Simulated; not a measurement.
The input:

```
crystal:
  lattice:
    - [2.1957255919, 1.2677027616, 10.4535441813]
    - [-2.1957255919, 1.2677027616, 10.4535441813]
    - [0.0, -2.5354055231, 10.4535441813]
  atoms:
    - { symbol: Bi, position: [0.3983611987, 0.3983611987, 0.3983611987] }
    - { symbol: Bi, position: [0.6016388013, 0.6016388013, 0.6016388013] }
    - { symbol: Te, position: [0.2135932505, 0.2135932505, 0.2135932505] }
    - { symbol: Te, position: [0.7864067495, 0.7864067495, 0.7864067495] }
    - { symbol: Te, position: [0.0, 0.0, 0.0] }
kpoints:
  mp_grid: { grid: [8, 8, 8] }
  band_path:
    path:
      - [[0.0, 0.0, 0.0], [0.5, 0.5, 0.5], [0.8235290355039, 0.1764709644961, 0.5]]
      - [[0.5, -0.1764709644961, 0.1764709644961], [0.5, 2.543013650955e-18, -6.813597927046e-17], [0.0, 0.0, 0.0], [0.3382354822481, -0.3382354822481, -1.611685612006e-18]]
      - [[0.6617645177519, 5.08602730191e-18, 0.3382354822481], [0.5, 5.08602730191e-18, 0.5], [0.0, 0.0, 0.0]]
    npoints: 10
hamiltonian:
  xc: pbe
scf:
  occupations: { method: fermi_dirac, width: 0.02 }
  n_extra_bands: 5
output:
  forces: true
  stress: true
  eigenvalues: true
```

Launched with:
```bash
dft run input.yaml --threads 4 --pin off --max-ram 7372MiB --backend cpu --events-out ev --progress --plain --runs-dir out
```

Predict the main features of the band structure. The path is Γ–T–H2|H0–L–Γ–S0|S2–F–Γ.

A semiconductor. The gap along this path is 0.44 eV and direct: both edges lie at Γ. The top valence level at Γ is a single band, not degenerate (spin aside). The direct gaps are 1.30 eV at L, 2.15 eV at F and 1.10 eV at T.

Spin-orbit coupling is left out, which matters for Bi and Te.

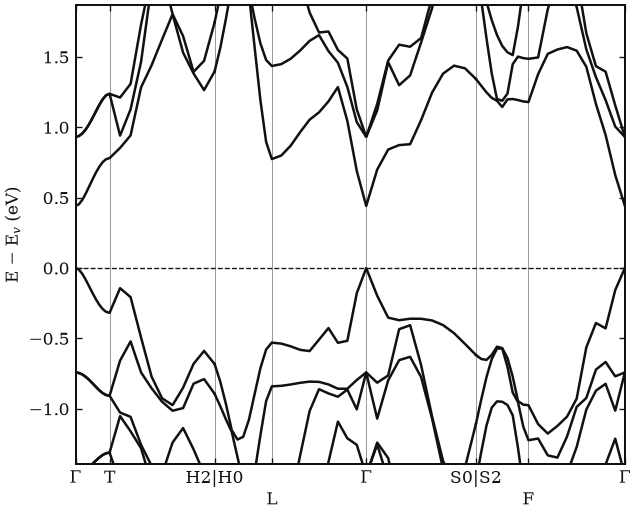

Band structure. Energies are counted from the top of the valence band.

Run time: the PBE band structure behind this (5 atoms in its input) took 9.9 s of wall time on 4 threads of Arm Neoverse V2, with a peak memory of 0.72 GiB. The host was shared, and the program was a development build.
